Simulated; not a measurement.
# Transmission past a defect: Ta wire along [110], 4 atoms a period, NO placed on top of one Ta, part 3 of 5

What does the defect do to the conductance?

DFT PBE, plane waves, PAW; relaxation of a wire's period (the session's first sound run).

So far, conductance of the lead as this run defines it (G₀): step 3 (the wire at its relaxed period) 3.14.

## Step 4: Relaxing the junction

This step: DFT PBE, plane waves, PAW; relaxation of a junction in a wire, ends held.

System of this step: Ta wire along [110], 4 atoms a period, NO placed on top of one Ta. The cell holds 30 atoms: 28 Ta, 1 N and 1 O. Cell: a = 8.460 Å, b = 9.148 Å, c = 22.092 Å, α = 90.0°, β = 90.0°, γ = 90.0°. Regions: held atoms, 16 atoms (16 Ta); free atoms, 14 atoms (12 Ta, 1 N and 1 O). Vacuum lies along a and b. The structure's axis is c.

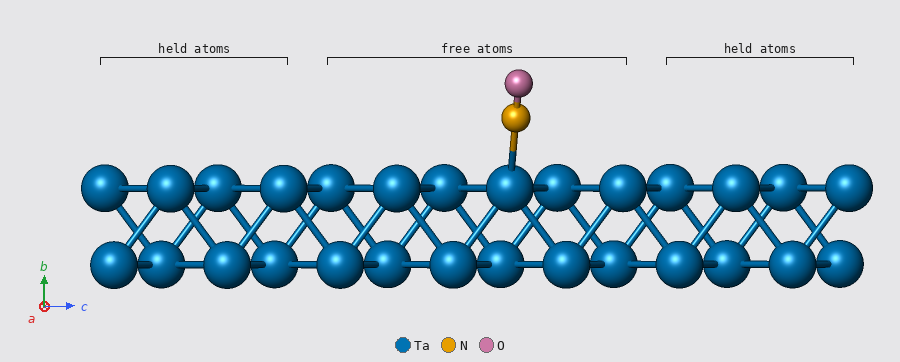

The cell of this step (tantalum blue, nitrogen orange, oxygen pink).

14 atoms at the defect are free to relax, while 16 stay where the perfect wire has them, so that the ends still repeat as a lead. The cutoff is set under the files' recommended one to save time.

input.yaml reads:

```yaml
crystal:
  lattice:
    - [8.46, 0.0, 0.0]
    - [0.0, 9.148, 0.0]
    - [0.0, 0.0, 22.0919644339]
  atoms:
    - { symbol: Ta, position: [0.374745316, 0.384382778, 0.0] }
    - { symbol: Ta, position: [0.374745316, 0.615572897, 0.071428571] }
    - { symbol: Ta, position: [0.625254684, 0.384382778, 0.071428571] }
    - { symbol: Ta, position: [0.625254684, 0.615572897, 0.0] }
    - { symbol: Ta, position: [0.374745316, 0.384382778, 0.142857143] }
    - { symbol: Ta, position: [0.374745316, 0.615572897, 0.214285714] }
    - { symbol: Ta, position: [0.625254684, 0.384382778, 0.214285714] }
    - { symbol: Ta, position: [0.625254684, 0.615572897, 0.142857143] }
    - { symbol: Ta, position: [0.374745316, 0.384382778, 0.285714286] }
    - { symbol: Ta, position: [0.374745316, 0.615572897, 0.357142857] }
    - { symbol: Ta, position: [0.625254684, 0.384382778, 0.357142857] }
    - { symbol: Ta, position: [0.625254684, 0.615572897, 0.285714286] }
    - { symbol: Ta, position: [0.374745316, 0.384382778, 0.428571429] }
    - { symbol: Ta, position: [0.374745316, 0.615572897, 0.5] }
    - { symbol: Ta, position: [0.625254684, 0.384382778, 0.5] }
    - { symbol: Ta, position: [0.625254684, 0.615572897, 0.428571429] }
    - { symbol: Ta, position: [0.374745316, 0.384382778, 0.571428571] }
    - { symbol: Ta, position: [0.374745316, 0.615572897, 0.642857143] }
    - { symbol: Ta, position: [0.625254684, 0.384382778, 0.642857143] }
    - { symbol: Ta, position: [0.625254684, 0.615572897, 0.571428571] }
    - { symbol: Ta, position: [0.374745316, 0.384382778, 0.714285714] }
    - { symbol: Ta, position: [0.374745316, 0.615572897, 0.785714286] }
    - { symbol: Ta, position: [0.625254684, 0.384382778, 0.785714286] }
    - { symbol: Ta, position: [0.625254684, 0.615572897, 0.714285714] }
    - { symbol: Ta, position: [0.374745316, 0.384382778, 0.857142857] }
    - { symbol: Ta, position: [0.374745316, 0.615572897, 0.928571429] }
    - { symbol: Ta, position: [0.625254684, 0.384382778, 0.928571429] }
    - { symbol: Ta, position: [0.625254684, 0.615572897, 0.857142857] }
    - { symbol: "N", position: [0.210256618, 0.830662911, 0.5], spin: 0.4 }
    - { symbol: O, position: [0.130401109, 0.935084204, 0.5], spin: 0.4 }
magnetization:
  spin_polarized: true
kpoints:
  mp_grid: { grid: [1, 1, 2] }
scf:
  occupations: { method: fermi_dirac, width: 0.1 }
hamiltonian:
  xc: pbe
relax:
  constraints: [{ sites: [0, 1, 2, 3, 4, 5, 6, 7, 20, 21, 22, 23, 24, 25, 26, 27] }]
  f_tol: 0.06
  max_steps: 35
basis:
  ecutwfc: "350 eV"
```

Run with:

```console
$ dft run input.yaml --threads 4 --pin off --max-ram 16384MiB --backend cpu --events-out ev --progress --plain --runs-dir out
```

Numbers of over 12 decimals in the logs are rounded to 6 here.

Output:

```text
[...]
Warning: crystal.symmetry: narrowed to the stabiliser of the relax constraints — unitary ops 2 → 1; lowered at sites 8, 11, 20, 23 (the operations that carried what is held of a site onto what its image site leaves free; the constrained walk keeps no symmetry that its constraints do not admit)
[...]
Crystal: 30 atoms, lattice volume = 1709.743 Å³
Basis set: ecut = 350 eV, 25385 PW (Γ), exchange–correlation on 108×120×270 points (8 copies of the dense FFT grid, shifted against one another)
Bands: 226, of which v1, the nominal top of the filled ones, is band 188 counted from 1 (187 counted from 0)
Symmetry: 1 space group operations
k-points: 2
[...]
Starting moments: Σ|m| = 0.8 μB on 2 of 30 sites
[...]
SCF iter   1: F=—  HF=-279059.831248 eV  |F-HF|=—  |Δ(HF+E_count)|=         —  Δρ=4.89e-2 (↑4.89e-2 ↓4.37e-2)  dr2=6.42e2  dr2_m=1.71e-1  M=0.055 μB ∫|m|=0.363 μB  β_m=0.30  ethr=3.10e-3  ⟨swp⟩=10.0  Hψ=4420  notcnv=0
[...]
spin=Collinear: Resta preconditioning applied to the charge; magnetization (m = ρ↑ − ρ↓) channel mixes plain (no charge-response kernel on spin).
SCF iter   2: F=—  HF=-279027.990800 eV  |F-HF|=—  |Δ(HF+E_count)|=    3.18e1  Δρ=2.60e-2 (↑2.60e-2 ↓2.60e-2)  dr2=1.21e3  dr2_m=7.70e-2  M=0.214 μB ∫|m|=0.289 μB  β_m=0.13  ethr=3.10e-3  ⟨swp⟩=19.2  Hψ=9718  notcnv=0  defer=13
[...]
SCF iter  34: F=-278997.374781 eV  HF=-278997.374794 eV  |F-HF|=1.27e-5  |Δ(HF+E_count)|=   1.39e-6  Δρ=9.82e-6 (↑9.54e-6 ↓9.82e-6)  dr2=1.62e-5  dr2_m=1.08e-6  M=0.958 μB ∫|m|=1.698 μB  ethr=5.22e-9  ⟨swp⟩=3.2  Hψ=1371  notcnv=0
SCF 1 converged in 34 iterations: F = -278997.374781 eV  dr2 = 1.62e-5
[...]
relax step   1: F+E_penalty+E_count = -278997.37478123 eV  Δ(F+E_penalty+E_count) = +0.000e0 eV  max|allowed force component| = 3.311e0 eV/Å  Δτ_max = 0.0000 Å  (34 SCF iters, dr2 threshold 9.00e-5 eV, accepted)
[...]
Starting moments: Σ|m| = 0.8 μB on 2 of 30 sites; this step starts from the density that it was given
[...]
SCF iter  32: F=-278998.186360 eV  HF=-278998.186366 eV  |F-HF|=5.50e-6  |Δ(HF+E_count)|=   4.73e-7  Δρ=6.07e-6 (↑3.73e-6 ↓6.07e-6)  dr2=5.93e-6  dr2_m=3.14e-7  M=0.003 μB ∫|m|=0.014 μB  ethr=6.21e-10  ⟨swp⟩=1.0  Hψ=2134  notcnv=0
WARN: the starting moments were not kept: the SCF closed with an absolute magnetisation of 1.4e-2 μB, where they sum to 0.8 μB in size (2 sites). That is at most 0.1 of that sum. Measured as dr2_m measures the in/out step, that magnetisation stands 9.5e-6 eV from none, at or under the dr2_threshold of 1.0e-4 eV: it is no larger than a step whose dr2_m would equal this threshold. The system may hold no moment; this SC [...]
SCF 2 converged in 32 iterations: F = -278998.186360 eV  dr2 = 5.93e-6
relax step   2: F+E_penalty+E_count = -278998.18636030 eV  Δ(F+E_penalty+E_count) = -8.116e-1 eV  max|allowed force component| = 2.491e0 eV/Å  Δτ_max = 0.1961 Å  (32 SCF iters, dr2 threshold 1.00e-4 eV, accepted)
[...]
SCF iter  23: F=-278998.146339 eV  HF=-278998.146360 eV  |F-HF|=2.07e-5  |Δ(HF+E_count)|=   7.13e-7  Δρ=8.02e-6 (↑8.02e-6 ↓5.98e-6)  dr2=2.13e-5  dr2_m=3.44e-7  M=0.000 μB ∫|m|=0.004 μB  ethr=1.18e-9  ⟨swp⟩=1.0  Hψ=2178  notcnv=0
the starting moments were not kept: the SCF closed with an absolute magnetisation of 4.2e-3 μB, where they sum to 0.8 μB in size (2 sites). That is at most 0.1 of that sum. Measured as dr2_m measures the in/out step, that magnetisation stands 9.5e-7 eV from none, at or under the dr2_threshold of 1.0e-4 eV: it is no larger than a step whose dr2_m would equal this threshold.
SCF 3 converged in 23 iterations: F = -278998.146339 eV  dr2 = 2.13e-5
relax step   3: F+E_penalty+E_count = -278998.14633948 eV  Δ(F+E_penalty+E_count) = +4.002e-2 eV  max|allowed force component| = 3.724e0 eV/Å  Δτ_max = 0.1916 Å  (23 SCF iters, dr2 threshold 1.00e-4 eV, rejected (line search))
[... from here on, the SCF cycles and remarks between the steps are left out ...]
relax step   4: F+E_penalty+E_count = -278998.39535290 eV  Δ(F+E_penalty+E_count) = -2.090e-1 eV  max|allowed force component| = 5.609e-1 eV/Å  Δτ_max = 0.0931 Å  (34 SCF iters, accepted)
relax step   5: F+E_penalty+E_count = -278998.44714829 eV  Δ(F+E_penalty+E_count) = -5.180e-2 eV  max|allowed force component| = 1.202e-1 eV/Å  Δτ_max = 0.0972 Å  (24 SCF iters, dr2 threshold 1.97e-5 eV, accepted)
relax step   6: F+E_penalty+E_count = -278998.48383190 eV  Δ(F+E_penalty+E_count) = -3.668e-2 eV  max|allowed force component| = 7.358e-2 eV/Å  Δτ_max = 0.1500 Å  (38 SCF iters, accepted)
relax step   7: F+E_penalty+E_count = -278998.51469911 eV  Δ(F+E_penalty+E_count) = -3.087e-2 eV  max|allowed force component| = 1.915e-1 eV/Å  Δτ_max = 0.1985 Å  (37 SCF iters, accepted)
relax step   8: F+E_penalty+E_count = -278998.52430504 eV  Δ(F+E_penalty+E_count) = -9.606e-3 eV  max|allowed force component| = 1.763e-1 eV/Å  Δτ_max = 0.1253 Å  (23 SCF iters, dr2 threshold 1.37e-5 eV, accepted)
relax step   9: F+E_penalty+E_count = -278998.53700720 eV  Δ(F+E_penalty+E_count) = -1.270e-2 eV  max|allowed force component| = 1.503e-1 eV/Å  Δτ_max = 0.1967 Å  (25 SCF iters, dr2 threshold 2.63e-5 eV, accepted)
relax step  10: F+E_penalty+E_count = -278998.55312416 eV  Δ(F+E_penalty+E_count) = -1.612e-2 eV  max|allowed force component| = 1.458e-1 eV/Å  Δτ_max = 0.1951 Å  (24 SCF iters, dr2 threshold 1.64e-5 eV, accepted)
relax step  11: F+E_penalty+E_count = -278998.57471889 eV  Δ(F+E_penalty+E_count) = -2.159e-2 eV  max|allowed force component| = 2.019e-1 eV/Å  Δτ_max = 0.1979 Å  (26 SCF iters, dr2 threshold 1.54e-5 eV, accepted)
relax step  12: F+E_penalty+E_count = -278998.60919546 eV  Δ(F+E_penalty+E_count) = -3.448e-2 eV  max|allowed force component| = 2.407e-1 eV/Å  Δτ_max = 0.1951 Å  (22 SCF iters, dr2 threshold 3.84e-5 eV, accepted)
relax step  13: F+E_penalty+E_count = -278998.65957521 eV  Δ(F+E_penalty+E_count) = -5.038e-2 eV  max|allowed force component| = 2.634e-1 eV/Å  Δτ_max = 0.1953 Å  (22 SCF iters, dr2 threshold 5.79e-5 eV, accepted)
relax step  14: F+E_penalty+E_count = -278998.72974086 eV  Δ(F+E_penalty+E_count) = -7.017e-2 eV  max|allowed force component| = 2.568e-1 eV/Å  Δτ_max = 0.1957 Å  (22 SCF iters, dr2 threshold 6.94e-5 eV, accepted)
relax step  15: F+E_penalty+E_count = -278998.82609981 eV  Δ(F+E_penalty+E_count) = -9.636e-2 eV  max|allowed force component| = 3.304e-1 eV/Å  Δτ_max = 0.1958 Å  (21 SCF iters, dr2 threshold 6.27e-5 eV, accepted)
relax step  16: F+E_penalty+E_count = -278998.94722859 eV  Δ(F+E_penalty+E_count) = -1.211e-1 eV  max|allowed force component| = 5.186e-1 eV/Å  Δτ_max = 0.1952 Å  (21 SCF iters, dr2 threshold 1.00e-4 eV, accepted)
relax step  17: F+E_penalty+E_count = -278999.08730986 eV  Δ(F+E_penalty+E_count) = -1.401e-1 eV  max|allowed force component| = 6.454e-1 eV/Å  Δτ_max = 0.1948 Å  (21 SCF iters, dr2 threshold 1.00e-4 eV, accepted)
relax step  18: F+E_penalty+E_count = -278999.24053832 eV  Δ(F+E_penalty+E_count) = -1.532e-1 eV  max|allowed force component| = 7.014e-1 eV/Å  Δτ_max = 0.1949 Å  (20 SCF iters, dr2 threshold 1.00e-4 eV, accepted)
relax step  19: F+E_penalty+E_count = -278999.39666780 eV  Δ(F+E_penalty+E_count) = -1.561e-1 eV  max|allowed force component| = 7.032e-1 eV/Å  Δτ_max = 0.1948 Å  (20 SCF iters, dr2 threshold 1.00e-4 eV, accepted)
relax step  20: F+E_penalty+E_count = -278999.57315789 eV  Δ(F+E_penalty+E_count) = -1.765e-1 eV  max|allowed force component| = 4.954e-1 eV/Å  Δτ_max = 0.1970 Å  (7 SCF iters, dr2 threshold 1.00e-4 eV, accepted)
relax step  21: F+E_penalty+E_count = -278999.65084057 eV  Δ(F+E_penalty+E_count) = -7.768e-2 eV  max|allowed force component| = 2.682e-1 eV/Å  Δτ_max = 0.1949 Å  (6 SCF iters, dr2 threshold 1.00e-4 eV, accepted)
relax step  22: F+E_penalty+E_count = -278999.59121912 eV  Δ(F+E_penalty+E_count) = +5.962e-2 eV  max|allowed force component| = 9.259e-1 eV/Å  Δτ_max = 0.1726 Å  (8 SCF iters, dr2 threshold 2.11e-5 eV, rejected (line search))
relax step  23: F+E_penalty+E_count = -278999.67515826 eV  Δ(F+E_penalty+E_count) = -2.432e-2 eV  max|allowed force component| = 1.066e-1 eV/Å  Δτ_max = 0.0841 Å  (9 SCF iters, accepted)
relax step  24: F+E_penalty+E_count = -278999.67537759 eV  Δ(F+E_penalty+E_count) = -2.193e-4 eV  max|allowed force component| = 1.841e-1 eV/Å  Δτ_max = 0.0257 Å  (8 SCF iters, accepted)
relax step  25: F+E_penalty+E_count = -278999.68030428 eV  Δ(F+E_penalty+E_count) = -4.927e-3 eV  max|allowed force component| = 4.444e-2 eV/Å  Δτ_max = 0.0337 Å  (6 SCF iters, dr2 threshold 5.35e-6 eV, accepted)
[...]
SCF iter   4: F=-278999.680305 eV  HF=-278999.680305 eV  |F-HF|=6.64e-9  |Δ(HF+E_count)|=   1.42e-7  Δρ=3.51e-7 (↑3.46e-7 ↓3.51e-7)  dr2=1.68e-8  dr2_m=3.45e-11  M=0.000 μB ∫|m|=0.000 μB  ethr=2.67e-11  ⟨swp⟩=4.2  Hψ=2289  notcnv=0
[...]
SCF 26 converged in 4 iterations: F = -278999.680305 eV  dr2 = 1.68e-8
relax step  26: F+E_penalty+E_count = -278999.68030516 eV  Δ(F+E_penalty+E_count) = -8.858e-7 eV  max|allowed force component| = 4.445e-2 eV/Å  Δτ_max = 0.0000 Å  (4 SCF iters, accepted)
SCF converged after 4 iterations
Magnetization: 0.0000 μB (187.5000 up, 187.5000 down)
Absolute magnetization: 0.0000 μB (∫|ρ↑−ρ↓|, with the PAW one-centre terms)
[...]
Per-site moments (μB) at R_I (Å): [(3.445642860060547e-7, 1.088484), (-1.4293623915103915e-7, 1.088484), (-2.6854632042686797e-7, 1.088484), (2.62916139999823e-7, 1.088484), (6.281018890157984e-8, 1.088484), (-5.894024173175783e-8, 1.079312), (2.929307230372212e-7, 1.088484), (6.016004786582862e-10, 1.088484), (-1.2669539025255354e-7, 1.081565), (1.920551683567066e-8, 0.873461), (1.9713816410394446e-8, 1.062976), (-4 [...]
Free energy (F): -278999.680305 eV
[...]
Internal energy: -278998.809244 eV  (E = F + TS)
E sigma→0 (E₀):  -278999.244774 eV
Entropy (-TS):   -0.871061 eV (-29.035 meV/atom)
Fermi energy:    3.602944 eV
[...]
--- Forces (eV/Å), atoms counted from 1 ---
  atom   1  Ta    -0.01594910     0.00656088     0.00947241
  atom   2  Ta     0.00885905    -0.00240886    -0.04021597
  atom   3  Ta    -0.02068809     0.01108963     0.04689495
  atom   4  Ta    -0.01774797     0.02908603     0.01065880
  atom   5  Ta    -0.02985571    -0.09223849    -0.00763295
  atom   6  Ta    -0.06604542     0.04413942     0.19289226
  atom   7  Ta     0.10252764    -0.08344024    -0.36557359
  atom   8  Ta     0.08225560     0.04468089     0.00562351
  atom   9  Ta    -0.01597396     0.00489892     0.01644197
  atom  10  Ta    -0.00520081    -0.00423365     0.01450763
  atom  11  Ta     0.00251770    -0.00449855     0.00863059
  atom  12  Ta    -0.00222867     0.01822948     0.01348467
  atom  13  Ta     0.00544858     0.00657306     0.00887272
  atom  14  Ta     0.00036884    -0.02410230     0.01731224
  atom  15  Ta     0.01740220    -0.01853883    -0.01735675
  atom  16  Ta    -0.01131156    -0.00005256     0.01758278
  atom  17  Ta     0.00869354     0.04445469    -0.01163690
  atom  18  Ta    -0.04105720     0.02527337     0.02692720
  atom  19  Ta     0.01973474    -0.01542962    -0.00926910
  atom  20  Ta    -0.00843230    -0.01546279    -0.00068861
  atom  21  Ta    -0.11375137    -0.05355151     0.04085285
  atom  22  Ta     0.05910033    -0.05790478    -0.07371860
  atom  23  Ta     0.00777147    -0.02234657     0.12720751
  atom  24  Ta     0.02234388     0.14840524     0.04466044
  atom  25  Ta     0.01023876    -0.02099546    -0.01942109
  atom  26  Ta    -0.02424697     0.03344279     0.02345586
  atom  27  Ta     0.00595164    -0.02362315    -0.03030966
  atom  28  Ta     0.01748437     0.00940816    -0.02507887
  atom  29  N     -0.00622713     0.02164710    -0.02042051
  atom  30  O      0.00804154    -0.00910540    -0.00415224
  max |Σ_I F_I| component: 4.31e-5 eV/Å
--- Relaxed structure (26 steps of the walk, 24 accepted, 0 SCFs on fresh bases) ---
  F+E_penalty+E_count = -278999.68030516 eV   max|allowed force component| = 4.445e-2 eV/Å
  atoms:
    - { symbol: Ta, position: [0.374745316, 0.384383, 0.0] }
    - { symbol: Ta, position: [0.374745316, 0.615573, 0.071428571] }
    - { symbol: Ta, position: [0.625254684, 0.384383, 0.071428571] }
    - { symbol: Ta, position: [0.625254684, 0.615573, 0.0] }
    - { symbol: Ta, position: [0.374745316, 0.384383, 0.142857] }
    - { symbol: Ta, position: [0.374745316, 0.615573, 0.214286] }
    - { symbol: Ta, position: [0.625254684, 0.384383, 0.214286] }
    - { symbol: Ta, position: [0.625254684, 0.615573, 0.142857] }
    - { symbol: Ta, position: [0.373019, 0.385155, 0.284869] }
    - { symbol: Ta, position: [0.370943, 0.616641, 0.364263] }
    - { symbol: Ta, position: [0.628356, 0.381108, 0.353251] }
    - { symbol: Ta, position: [0.622642, 0.617638, 0.285102] }
    - { symbol: Ta, position: [0.396917, 0.360631, 0.428611] }
    - { symbol: Ta, position: [0.374198, 0.613472, 0.493804] }
    - { symbol: Ta, position: [0.633924, 0.376237, 0.501849] }
    - { symbol: Ta, position: [0.648450, 0.595911, 0.428550] }
    - { symbol: Ta, position: [0.385334, 0.375207, 0.572754] }
    - { symbol: Ta, position: [0.379880, 0.610317, 0.639477] }
    - { symbol: Ta, position: [0.631747, 0.379024, 0.646353] }
    - { symbol: Ta, position: [0.632540, 0.606699, 0.572597] }
    - { symbol: Ta, position: [0.374745316, 0.384383, 0.714286] }
    - { symbol: Ta, position: [0.374745316, 0.615573, 0.785714] }
    - { symbol: Ta, position: [0.625254684, 0.384383, 0.785714] }
    - { symbol: Ta, position: [0.625254684, 0.615573, 0.714286] }
    - { symbol: Ta, position: [0.374745316, 0.384383, 0.857142857] }
    - { symbol: Ta, position: [0.374745316, 0.615573, 0.928571429] }
    - { symbol: Ta, position: [0.625254684, 0.384383, 0.928571429] }
    - { symbol: Ta, position: [0.625254684, 0.615573, 0.857142857] }
    - { symbol: N, position: [0.249125, 0.724502, 0.436996] }
    - { symbol: O, position: [0.194607, 0.774083, 0.383672] }
```

Run time: 35 min. Hardware: 4 threads of Arm Neoverse V1, shared host; peak memory 4.4 GiB.

Step by step (22 of 26):

| step | energy less that of the first step (eV) | largest force component (eV/Å) |
| --- | --- | --- |
| 1 | 0.0000 | 3.3111 |
| 2 | -0.8116 | 2.4911 |
| 3 | -0.7716 | 3.7241 |
| 5 | -1.0724 | 0.1202 |
| 6 | -1.1091 | 0.0736 |
| 7 | -1.1399 | 0.1915 |
| 8 | -1.1495 | 0.1763 |
| 9 | -1.1622 | 0.1503 |
| 11 | -1.1999 | 0.2019 |
| 12 | -1.2344 | 0.2407 |
| 13 | -1.2848 | 0.2634 |
| 14 | -1.3550 | 0.2568 |
| 15 | -1.4513 | 0.3304 |
| 16 | -1.5724 | 0.5186 |
| 18 | -1.8658 | 0.7014 |
| 19 | -2.0219 | 0.7032 |
| 20 | -2.1984 | 0.4954 |
| 21 | -2.2761 | 0.2682 |
| 22 | -2.2164 | 0.9259 |
| 24 | -2.3006 | 0.1841 |
| 25 | -2.3055 | 0.0444 |
| 26 | -2.3055 | 0.0445 |

Relaxation steps 3, 22 were tried and not accepted.

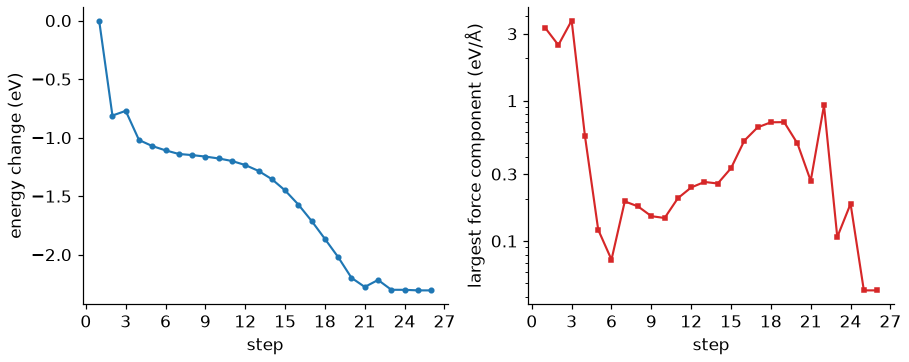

Energy and largest force along the relaxation.

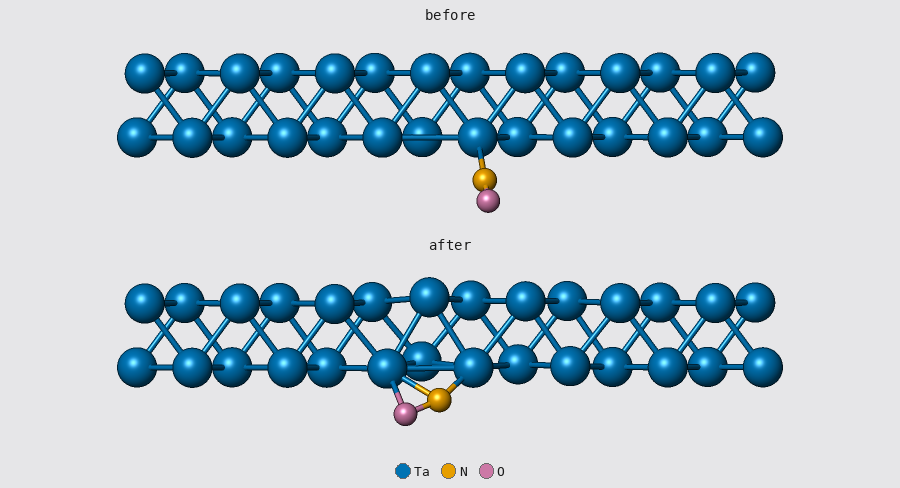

Before and after, at one scale.

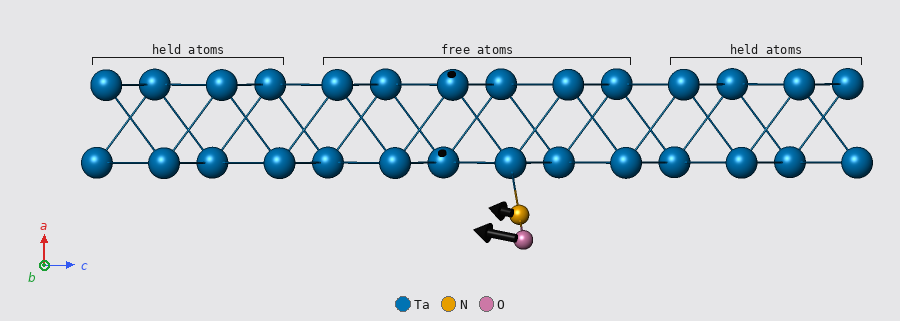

Displacements in the relaxation, scaled; the longest in the cell stands for 3.01 Å.

The atoms that moved most (Å):

| atom | dx | dy | dz | length |
| --- | --- | --- | --- | --- |
| O30 | 0.543 | -1.473 | -2.570 | 3.011 |
| N29 | 0.329 | -0.971 | -1.392 | 1.729 |
| Ta13 | 0.188 | -0.217 | 0.001 | 0.287 |
| Ta16 | 0.196 | -0.180 | 0.000 | 0.266 |
| Ta10 | -0.032 | 0.010 | 0.157 | 0.161 |
| Ta14 | -0.005 | -0.019 | -0.137 | 0.138 |
| Ta17 | 0.090 | -0.084 | 0.029 | 0.126 |
| Ta15 | 0.073 | -0.075 | 0.041 | 0.112 |

The relaxed structure:

```
Ta N O
1.0
     8.46000    0.00000    0.00000
     0.00000    9.14800    0.00000
     0.00000    0.00000   22.09196
Ta N O
28 1 1
Direct
  0.37475 0.38438 0.00000
  0.37475 0.61557 0.07143
  0.62525 0.38438 0.07143
  0.62525 0.61557 0.00000
  0.37475 0.38438 0.14286
  0.37475 0.61557 0.21429
  0.62525 0.38438 0.21429
  0.62525 0.61557 0.14286
  0.37302 0.38516 0.28487
  0.37094 0.61664 0.36426
  0.62836 0.38111 0.35325
  0.62264 0.61764 0.28510
  0.39692 0.36063 0.42861
  0.37420 0.61347 0.49380
  0.63392 0.37624 0.50185
  0.64845 0.59591 0.42855
  0.38533 0.37521 0.57275
  0.37988 0.61032 0.63948
  0.63175 0.37902 0.64635
  0.63254 0.60670 0.57260
  0.37475 0.38438 0.71429
  0.37475 0.61557 0.78571
  0.62525 0.38438 0.78571
  0.62525 0.61557 0.71429
  0.37475 0.38438 0.85714
  0.37475 0.61557 0.92857
  0.62525 0.38438 0.92857
  0.62525 0.61557 0.85714
  0.24913 0.72450 0.43700
  0.19461 0.77408 0.38367
```

This step gave:

| Item | Value |
| --- | --- |
| energy at zero smearing | -278999.2448 eV |

The largest force component on a free atom ends at 0.044 eV/Å, under the limit of 0.06. N ends nearest to O at 1.34 Å, Ta at 1.93 Å and Ta at 2.15 Å.

(Continued in part 4 of 5.)

[Logs are printed without paths, hosts, clocks, repeated set-up lines and the standing remarks that a program may print on its own settings, such as how far it seeks lower states.]

[Hosts, paths, dates, database ids (printed as entryN), source tags and the programs' standing remarks are cut or masked in the printed files.]
